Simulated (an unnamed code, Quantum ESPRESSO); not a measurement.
## ZrO2 in the tetragonal zirconia structure: Hubbard U from linear response

Aim: see how the computed U of Zr in ZrO2 in the tetragonal zirconia structure follows the conditions that the steps change.

Calculated with Quantum ESPRESSO 7.5; functionals named at each step; plane waves, U on orthogonalised atomic orbitals unless named otherwise, collinear spin, no spin–orbit coupling.

## 1. The starting structure

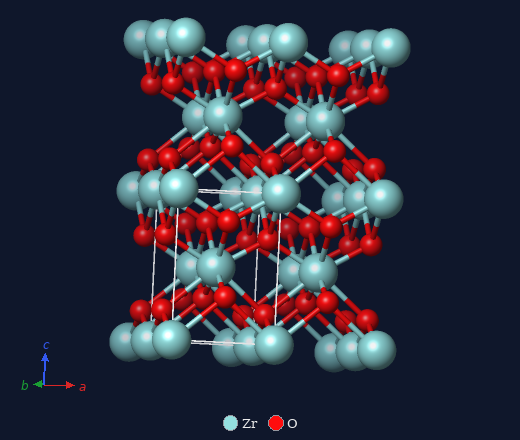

Start, viewed from a free direction; zirconium light teal, oxygen red. 2×2×2 cells are drawn. Some periodic images of atoms are drawn too.

Structure file:

```cif
data_structure
_symmetry_space_group_name_H-M 'P4_2/nmc:1'
_symmetry_Int_Tables_number 137
_cell_length_a 3.5847
_cell_length_b 3.5847
_cell_length_c 5.1785
_cell_angle_alpha 90.000
_cell_angle_beta 90.000
_cell_angle_gamma 90.000
_cell_volume 66.54
loop_
_atom_site_label
_atom_site_type_symbol
_atom_site_symmetry_multiplicity
_atom_site_Wyckoff_symbol
_atom_site_fract_x
_atom_site_fract_y
_atom_site_fract_z
_atom_site_occupancy
Zr1 Zr 2 a 0.00000 0.00000 0.00000 1
O1 O 4 d 0.00000 0.50000 0.20123 1
```

This cell was built for the study (tetragonal zirconia prototype, lattice typed by the model), not taken from an experiment.

The parent cell was relaxed beforehand in the unnamed code under PBEsol, from parallel moments.

## 2. Choosing the state

The response depends on the magnetic state, so a state is chosen first, with a typed U.

2 starts were run under PBEsol with U = 2.7 eV on Zr d, ortho-atomic projectors, Quantum ESPRESSO with GBRV potentials; the lowest per atom is taken, and its run is shown. Energies are taken at zero occupation width. All starts end non-magnetic.

Input file pw.in:

```
&control
  calculation = 'scf'
  prefix = 'pw'
  outdir = './tmp/'
  pseudo_dir = './pseudo/'
  verbosity = 'low'
/
&system
  ibrav = 0
  nat = 6
  ntyp = 2
  ecutwfc = 45
  ecutrho = 360
  nbnd = 32
  occupations = 'smearing'
  smearing = 'fd'
  degauss = 0.00367493
  nspin = 2
  starting_magnetization(1) = 0.0833
/
&electrons
  conv_thr = 1.5e-08
  electron_maxstep = 120
  mixing_beta = 0.3
  mixing_mode = 'plain'
/
ATOMIC_SPECIES
  Zr 91.2240 Zr.upf
  O 15.9990 O.upf
CELL_PARAMETERS angstrom
  3.58467423 0.00000000 0.00000000
  0.00000000 3.58467423 0.00000000
  0.00000000 0.00000000 5.17846026
ATOMIC_POSITIONS crystal
  Zr 0.00000000 0.00000000 0.00000000
  Zr 0.50000000 0.50000000 0.50000000
  O 0.00000000 0.50000000 0.20122678
  O 0.00000000 0.50000000 0.70122679
  O 0.50000000 0.00000000 0.29877321
  O 0.50000000 0.00000000 0.79877321
K_POINTS automatic
  6 6 4 0 0 0
HUBBARD {ortho-atomic}
U Zr-4d 2.7
```

The run is started by

```console
OMP_NUM_THREADS=1 mpirun -n 8 pw.x -nk 8 -in pw.in > pw.out
```

The program printed:

```text
Program PWSCF v.7.5 starts
[...]
unit-cell volume          =     449.0520 (a.u.)^3
     number of atoms/cell      =            6
[...]
number of electrons       =        48.00
     number of Kohn-Sham states=           32
     kinetic-energy cutoff     =      45.0000  Ry
     charge density cutoff     =     360.0000  Ry
     scf convergence threshold =      1.5E-08
[...]
Exchange-correlation= SLA  PW   PSX  PSC
[...]
Hubbard projectors: ortho-atomic
     Hubbard parameters of DFT+U (Dudarev formulation) in eV:
[...]
atomic species   magnetization
[...]
16 Sym. Ops., with inversion, found ( 8 have fractional translation)
[...]
number of k points=    30  Fermi-Dirac smearing, width (Ry)=  0.0037
[...]
Number of occupied Hubbard levels =    4.0000
     Atomic wfc used for Hubbard projectors are orthogonalized
[...]
iteration #  1     ecut=    45.00 Ry     beta= 0.30
[...]
Number of occupied Hubbard levels =    2.5922
[...]
total energy              =    -327.44604306 Ry
     estimated scf accuracy    <       2.32427338 Ry
     total magnetization       =     0.00 Bohr mag/cell
     absolute magnetization    =     0.39 Bohr mag/cell
     iteration #  2     ecut=    45.00 Ry     beta= 0.30
[...]
total energy              =    -327.76928373 Ry
     estimated scf accuracy    <       0.11218296 Ry
[...]
k = 0.1667-0.5000-0.3461 (  2284 PWs)   bands (ev):
[...]
k = 0.3333 0.3333 0.0000 (  2290 PWs)   bands (ev):
[...]
k = 0.3333 0.3333 0.1731 (  2292 PWs)   bands (ev):
[...]
k = 0.3333 0.3333-0.3461 (  2286 PWs)   bands (ev):
[...]
k = 0.3333-0.5000 0.0000 (  2290 PWs)   bands (ev):
[...]
k = 0.3333-0.5000 0.1731 (  2278 PWs)   bands (ev):
[...]
k = 0.3333-0.5000-0.3461 (  2288 PWs)   bands (ev):
[...]
k =-0.5000-0.5000 0.0000 (  2284 PWs)   bands (ev):
[...]
k =-0.5000-0.5000 0.1731 (  2296 PWs)   bands (ev):
[...]
k =-0.5000-0.5000-0.3461 (  2304 PWs)   bands (ev):
[...]
9.7294   9.7294   9.7294   9.7294  10.2516  10.2516  11.5599  11.5599
    17.3219  17.3219  17.6181  17.6181  18.3755  18.3755  18.3755  18.3755
     the Fermi energy is    13.9984 ev
!    total energy              =    -327.80411896 Ry
     estimated scf accuracy    <          4.1E-09 Ry
     smearing contrib. (-TS)   =       0.00000000 Ry
     internal energy E=F+TS    =    -327.80411896 Ry
     The total energy is F=E-TS. E is the sum of the following terms:
     one-electron contribution =     -50.09749533 Ry
     hartree contribution      =      55.07115964 Ry
     xc contribution           =     -64.58652419 Ry
     ewald contribution        =    -268.51019139 Ry
     Hubbard energy            =       0.31893231 Ry
     total magnetization       =    -0.00 Bohr mag/cell
     absolute magnetization    =     0.00 Bohr mag/cell
     convergence has been achieved in  11 iterations
=------------------------------------------------------------------------------=
   JOB DONE.
=------------------------------------------------------------------------------=
```

It took 26 s on 8 MPI ranks of Arm Neoverse N1, shared host; peak memory 0.94 GiB.

| start | atoms | final state | energy (meV an atom) |
| --- | --- | --- | --- |
| parallel ++ | 6 | non-magnetic | 0.0 |
| compensated +− | 6 | non-magnetic | 0.0 |

No atom keeps a moment above 0.05 μB.

## 3. Reference state for the response (PBEsol, q = 0 alone, QE, GBRV)

The response needs a tightly converged ground state with the Hubbard machinery on and a vanishing or chosen U.

The potential files are GBRV's for PBEsol; pw.x takes the functional from them.

Edit pw.in of step 2 so:

```diff
@@ -13,3 +13,4 @@
   ecutrho = 360
-  nbnd = 32
+  nbnd = 31
+  force_symmorphic = .true.
   occupations = 'smearing'
@@ -17,7 +18,5 @@
   degauss = 0.00367493
-  nspin = 2
-  starting_magnetization(1) = 0.0833
 /
 &electrons
-  conv_thr = 1.5e-08
+  conv_thr = 1.5e-11
   electron_maxstep = 120
@@ -41,4 +40,4 @@
 K_POINTS automatic
-  6 6 4 0 0 0
+  5 5 4 0 0 0
 HUBBARD {ortho-atomic}
-U Zr-4d 2.7
+U Zr-4d 1e-08
```

The program printed:

```text
[banner, memory and clock lines left out]
Program PWSCF v.7.5 starts
[...]
unit-cell volume          =     449.0520 (a.u.)^3
     number of atoms/cell      =            6
[...]
number of electrons       =        48.00
     number of Kohn-Sham states=           31
     kinetic-energy cutoff     =      45.0000  Ry
     charge density cutoff     =     360.0000  Ry
     scf convergence threshold =      1.5E-11
[...]
Exchange-correlation= SLA  PW   PSX  PSC
[...]
Hubbard projectors: ortho-atomic
     Hubbard parameters of DFT+U (Dudarev formulation) in eV:
[...]
8 Sym. Ops. (no inversion) found
[...]
number of k points=    18  Fermi-Dirac smearing, width (Ry)=  0.0037
[...]
Number of occupied Hubbard levels =    4.0000
     Atomic wfc used for Hubbard projectors are orthogonalized
[...]
iteration #  1     ecut=    45.00 Ry     beta= 0.30
[...]
Number of occupied Hubbard levels =    2.8223
[...]
total energy              =    -327.79113587 Ry
     estimated scf accuracy    <       2.07714179 Ry
     iteration #  2     ecut=    45.00 Ry     beta= 0.30
[...]
total energy              =    -328.11346637 Ry
     estimated scf accuracy    <       0.06828754 Ry
     iteration #  3     ecut=    45.00 Ry     beta= 0.30
[...]
total energy              =    -328.12145390 Ry
     estimated scf accuracy    <       0.03665027 Ry
[...]
k = 0.0000 0.0000 0.1731 (  2277 PWs)   bands (ev):
[...]
15.5224  16.1125  16.4223  16.6131  18.6795  19.0654  19.5591
          k = 0.0000 0.0000-0.3461 (  2300 PWs)   bands (ev):
[...]
15.9422  15.9422  16.5424  16.5424  19.8487  19.8487  19.9973
          k = 0.0000 0.2000 0.0000 (  2289 PWs)   bands (ev):
[...]
k = 0.0000 0.2000-0.3461 (  2284 PWs)   bands (ev):
[...]
k = 0.0000 0.4000-0.3461 (  2286 PWs)   bands (ev):
[...]
k = 0.2000 0.2000-0.3461 (  2282 PWs)   bands (ev):
[...]
k = 0.2000 0.4000-0.3461 (  2286 PWs)   bands (ev):
[...]
k = 0.4000 0.4000 0.0000 (  2296 PWs)   bands (ev):
[...]
k = 0.4000 0.4000 0.1731 (  2287 PWs)   bands (ev):
[...]
16.3964  16.4423  16.7156  16.7592  17.8792  18.3122  18.3755
          k = 0.4000 0.4000-0.3461 (  2286 PWs)   bands (ev):
[...]
-4.4138  -4.4138  -4.3235  -4.3235   7.0760   7.0760   7.5740   7.5740
     9.0171   9.0171   9.3648   9.3648  10.3795  10.3795  11.0790  11.0790
    16.4257  16.4257  16.8184  16.8184  18.0928  18.0928  18.3164
     the Fermi energy is    13.5102 ev
!    total energy              =    -328.13065798 Ry
     estimated scf accuracy    <          9.4E-12 Ry
     smearing contrib. (-TS)   =       0.00000000 Ry
     internal energy E=F+TS    =    -328.13065798 Ry
     The total energy is F=E-TS. E is the sum of the following terms:
     one-electron contribution =     -50.03821204 Ry
     hartree contribution      =      54.95974881 Ry
     xc contribution           =     -64.54200335 Ry
     ewald contribution        =    -268.51019139 Ry
     Hubbard energy            =       0.00000000 Ry
     convergence has been achieved in  13 iterations
```

It took 13 s on 8 MPI ranks; peak memory 0.72 GiB; 1.7 min of CPU time.

Numbers from this step:

| Item | Value |
| --- | --- |
| final state | non-magnetic |

## 4. Reference state for the response, fixed occupations (PBEsol, q = 0 alone, QE, GBRV)

hp.x divides by the density of states at the Fermi energy when occupations are smeared, so a state with whole occupations is run again with fixed ones.

Edit pw.in of step 3 so:

```diff
@@ -15,5 +15,3 @@
   force_symmorphic = .true.
-  occupations = 'smearing'
-  smearing = 'fd'
-  degauss = 0.00367493
+  occupations = 'fixed'
 /
@@ -24,2 +22,4 @@
   mixing_mode = 'plain'
+  startingpot = 'file'
+  startingwfc = 'file'
 /
```

The program printed:

```text
[banner, memory and clock lines left out]
Program PWSCF v.7.5 starts
[...]
unit-cell volume          =     449.0520 (a.u.)^3
     number of atoms/cell      =            6
[...]
number of electrons       =        48.00
     number of Kohn-Sham states=           31
     kinetic-energy cutoff     =      45.0000  Ry
     charge density cutoff     =     360.0000  Ry
     scf convergence threshold =      1.5E-11
[...]
Exchange-correlation= SLA  PW   PSX  PSC
[...]
Hubbard projectors: ortho-atomic
     Hubbard parameters of DFT+U (Dudarev formulation) in eV:
[...]
8 Sym. Ops. (no inversion) found
[...]
number of k points=    18
[...]
Number of occupied Hubbard levels =    4.3728
     Atomic wfc used for Hubbard projectors are orthogonalized
[...]
iteration #  1     ecut=    45.00 Ry     beta= 0.30
[...]
Number of occupied Hubbard levels =    4.3728
[...]
total energy              =    -328.13065798 Ry
     estimated scf accuracy    <          5.2E-11 Ry
     iteration #  2     ecut=    45.00 Ry     beta= 0.30
[...]
End of self-consistent calculation
     =================== HUBBARD OCCUPATIONS ===================
     ------------------------ ATOM    1 ------------------------
     Tr[ns(  1)] =   2.18642
     eigenvalues:
       0.152  0.162  0.255  0.255  0.269
     eigenvectors (columns):
       1.000  0.000  0.000 -0.000 -0.000
       0.000 -0.000 -0.232  0.973 -0.000
[...]
15.3622  15.8679  16.5565  16.6445  18.0381  18.1894  19.4634
          k = 0.0000 0.0000 0.1731 (  2277 PWs)   bands (ev):
[...]
15.5224  16.1125  16.4223  16.6131  18.6795  19.0654  19.5591
          k = 0.0000 0.0000-0.3461 (  2300 PWs)   bands (ev):
[...]
15.9422  15.9422  16.5424  16.5424  19.8488  19.8488  19.9973
          k = 0.0000 0.2000 0.0000 (  2289 PWs)   bands (ev):
[...]
k = 0.0000 0.2000-0.3461 (  2284 PWs)   bands (ev):
[...]
k = 0.0000 0.4000-0.3461 (  2286 PWs)   bands (ev):
[...]
k = 0.2000 0.2000-0.3461 (  2282 PWs)   bands (ev):
[...]
k = 0.2000 0.4000-0.3461 (  2286 PWs)   bands (ev):
[...]
k = 0.4000 0.4000 0.0000 (  2296 PWs)   bands (ev):
[...]
k = 0.4000 0.4000 0.1731 (  2287 PWs)   bands (ev):
[...]
16.3964  16.4423  16.7156  16.7592  17.8792  18.3122  18.3755
          k = 0.4000 0.4000-0.3461 (  2286 PWs)   bands (ev):
[...]
-4.4138  -4.4138  -4.3235  -4.3235   7.0760   7.0760   7.5740   7.5740
     9.0171   9.0171   9.3648   9.3648  10.3795  10.3795  11.0790  11.0790
    16.4257  16.4257  16.8184  16.8184  18.0928  18.0928  18.3164
     highest occupied, lowest unoccupied level (ev):    11.3560   15.3622
!    total energy              =    -328.13065798 Ry
     estimated scf accuracy    <          1.7E-13 Ry
     The total energy is the sum of the following terms:
     one-electron contribution =     -50.03822311 Ry
     hartree contribution      =      54.95976387 Ry
     xc contribution           =     -64.54200735 Ry
     ewald contribution        =    -268.51019139 Ry
     Hubbard energy            =       0.00000000 Ry
     convergence has been achieved in   2 iterations
```

The job ended after 3.6 s (8 MPI ranks; peak memory 0.71 GiB; 27 s of CPU time).

Numbers from this step:

| Property | Result |
| --- | --- |
| final state | non-magnetic |

## 5. PBEsol, q = 0 alone, QE, GBRV

The cheapest recipe shifts the site in the one cell. hp.x does this by perturbation theory on a saved ground state with a vanishing U.

Input file hp.in:

```
&inputhp
  prefix = 'pw'
  outdir = './tmp/'
  nq1 = 1, nq2 = 1, nq3 = 1
  conv_thr_chi = 1.0e-06
  iverbosity = 2
/
```

The run is started by

```console
OMP_NUM_THREADS=1 mpirun -n 8 hp.x -nk 8 -in hp.in > hp.out
```

The program printed:

```text
[banner, memory and clock lines left out]
Program HP v.7.5 starts
[...]
Calculation of Hubbard parameters using the HP code based on DFPT
[...]
Exchange-correlation= PBESOL
[...]
unit-cell volume          =      449.0520 (a.u.)^3
     number of atoms/cell      =             6
[...]
Input Hubbard parameters (in eV):
[...]
The grid of q-points ( 1, 1, 1)  (  1 q-points ) :
[...]
Calculation for q #   1 = (   0.0000000   0.0000000   0.0000000 )
[...]
G cutoff =  418.4464  (  51867 G-vectors)     FFT grid: ( 45, 45, 60)
     G cutoff =  209.2232  (  18393 G-vectors)  smooth grid: ( 30, 30, 45)
[...]
Atomic wfc used for the projector on the Hubbard manifold are orthogonalized
[...]
atom #  1   q point #   1   iter #   1
      chi:   1  -0.3045462714
      chi:   2   0.0161880074
[...]
atom #  1   q point #   1   iter #   2
      chi:   1  -0.1634018284   residue:    0.1411444430
      chi:   2   0.0121093629   residue:    0.0040786444
[...]
atom #  1   q point #   1   iter #   3
      chi:   1  -0.1674162143   residue:    0.0040143860
      chi:   2   0.0080338245   residue:    0.0040755384
[...]
atom #  1   q point #   1   iter #   4
      chi:   1  -0.1645658733   residue:    0.0028503410
      chi:   2   0.0068977097   residue:    0.0011361148
[...]
atom #  1   q point #   1   iter #   5
[...]
atom #  1   q point #   1   iter #   6
[...]
atom #  1   q point #   1   iter #   7
[...]
atom #  1   q point #   1   iter #   8
[...]
atom #  1   q point #   1   iter #   9
[...]
atom #  1   q point #   1   iter #  10
[...]
chi:   2   0.0067240319   residue:    0.0000002350
[...]
atom #  1   q point #   1   iter #  11
      chi:   1  -0.1627189677   residue:    0.0000006055
      chi:   2   0.0067244738   residue:    0.0000004419
[...]
CONVERGENCE HAS BEEN REACHED
[...]
q #   1 =  0.000000000   0.000000000   0.000000000
     Post-processing calculation of Hubbard parameters ...
[...]
```

It took 42 s on 8 MPI ranks; peak memory 0.78 GiB.

Site by site:

| site | electrons | χ₀ (1/eV) | χ (1/eV) | U (eV) |
| --- | --- | --- | --- | --- |
| Zr (site 1 of hp.x) | 2.186 | -0.3045 | -0.1627 | 2.86 |
| Zr (site 2 of hp.x) | 2.186 | -0.3045 | -0.1627 | 2.86 |

For Zr the on-site elements alone give 1/χ₀ − 1/χ = 2.86 eV, and the program reports 2.86 eV from the full matrices.

Hubbard_parameters.dat:

```text
=-------------------------------------------------------------------------------=

                                 Hubbard U parameters:

       site n.  type  label  spin  new_type  new_label  manifold  Hubbard U (eV)
         1        1   Zr       1      1         Zr         4d       2.8632
         2        1   Zr       1      1         Zr         4d       2.8632

  =-------------------------------------------------------------------------------=

          chi0 matrix :
   -0.304546    0.016188

    0.016188   -0.304546

          chi matrix :
   -0.162719    0.006724

    0.006724   -0.162719

        chi0^{-1} matrix :
   -3.292877   -0.175031

   -0.175031   -3.292877

        chi^{-1} matrix :
   -6.156078   -0.254404

   -0.254404   -6.156078

         Hubbard matrix :
    2.863201    0.079373

    0.079373    2.863201
```

U on Zr is 2.86 eV. All images of the site are shifted together here, so the value is not converged.

Spin is switched off in this run, so a non-magnetic state is imposed, not found.

## 6. SCF at the computed U (PBEsol+U (2.86 eV, computed), QE, GBRV)

A last run at the computed value shows what it does to the state.

Edit pw.in of step 4 so:

```diff
@@ -14,7 +14,8 @@
   nbnd = 31
-  force_symmorphic = .true.
-  occupations = 'fixed'
+  occupations = 'smearing'
+  smearing = 'fd'
+  degauss = 0.00367493
 /
 &electrons
-  conv_thr = 1.5e-11
+  conv_thr = 1.5e-08
   electron_maxstep = 120
@@ -22,4 +23,2 @@
   mixing_mode = 'plain'
-  startingpot = 'file'
-  startingwfc = 'file'
 /
@@ -42,2 +41,2 @@
 HUBBARD {ortho-atomic}
-U Zr-4d 1e-08
+U Zr-4d 2.86
```

The run is started by

```console
OMP_NUM_THREADS=1 mpirun -n 8 pw.x -nk 8 -in pw.in > pw.out
```

The program printed:

```text
[banner, memory and clock lines left out]
Program PWSCF v.7.5 starts
[...]
unit-cell volume          =     449.0520 (a.u.)^3
     number of atoms/cell      =            6
[...]
number of electrons       =        48.00
     number of Kohn-Sham states=           31
     kinetic-energy cutoff     =      45.0000  Ry
     charge density cutoff     =     360.0000  Ry
     scf convergence threshold =      1.5E-08
[...]
estimated scf accuracy    <          8.2E-10 Ry
     smearing contrib. (-TS)   =       0.00000000 Ry
     internal energy E=F+TS    =    -327.78524385 Ry
     The total energy is F=E-TS. E is the sum of the following terms:
     one-electron contribution =     -50.10054438 Ry
     hartree contribution      =      55.07783439 Ry
     xc contribution           =     -64.58919716 Ry
     ewald contribution        =    -268.51019139 Ry
     Hubbard energy            =       0.33685470 Ry
     convergence has been achieved in  11 iterations
[key lines of the parts left out:]
!    total energy              =    -327.78524385 Ry
the Fermi energy is    13.8413 ev
```

The job ended after 11 s (8 MPI ranks; peak memory 0.72 GiB; 87 s of CPU time).

Read from the output:

| Item | Value |
| --- | --- |
| final state | non-magnetic |

## 7. Reference state for the response (PBEsol, q-mesh 2×2×2, QE, GBRV)

The response needs a tightly converged ground state with the Hubbard machinery on and a vanishing or chosen U.

Edit pw.in of step 6 so:

```diff
@@ -14,2 +14,3 @@
   nbnd = 31
+  force_symmorphic = .true.
   occupations = 'smearing'
@@ -19,3 +20,3 @@
 &electrons
-  conv_thr = 1.5e-08
+  conv_thr = 1.5e-11
   electron_maxstep = 120
@@ -39,4 +40,4 @@
 K_POINTS automatic
-  5 5 4 0 0 0
+  6 6 4 0 0 0
 HUBBARD {ortho-atomic}
-U Zr-4d 2.86
+U Zr-4d 1e-08
```

The program printed:

```text
[banner, memory and clock lines left out]
Program PWSCF v.7.5 starts
[...]
unit-cell volume          =     449.0520 (a.u.)^3
     number of atoms/cell      =            6
[...]
number of electrons       =        48.00
     number of Kohn-Sham states=           31
     kinetic-energy cutoff     =      45.0000  Ry
     charge density cutoff     =     360.0000  Ry
     scf convergence threshold =      1.5E-11
[...]
estimated scf accuracy    <          1.0E-11 Ry
     smearing contrib. (-TS)   =      -0.00000000 Ry
     internal energy E=F+TS    =    -328.13066447 Ry
     The total energy is F=E-TS. E is the sum of the following terms:
     one-electron contribution =     -50.03831258 Ry
     hartree contribution      =      54.95986294 Ry
     xc contribution           =     -64.54202344 Ry
     ewald contribution        =    -268.51019139 Ry
     Hubbard energy            =       0.00000000 Ry
     convergence has been achieved in  16 iterations
[key lines of the parts left out:]
!    total energy              =    -328.13066447 Ry
the Fermi energy is    13.6779 ev
```

It took 19 s on 8 MPI ranks; peak memory 0.73 GiB; 2.5 min of CPU time.

This step gave:

| Property | Result |
| --- | --- |
| final state | non-magnetic |

(Continued in part 2 of 5.)

[Logs and program files are shortened in this print: banners, set-up blocks, solver, clock and traceback lines can be left out without a mark of their own.]

[Logs are printed without paths, hosts, clocks, repeated set-up lines and the standing remarks that a program may print on its own settings, such as how far it seeks lower states.]

[Hosts, paths, dates, database ids (printed as entryN), source tags and the programs' standing remarks are cut or masked in the printed files.]

[Where a cell is said to come from a database of computed structures, the database is the Materials Project.]
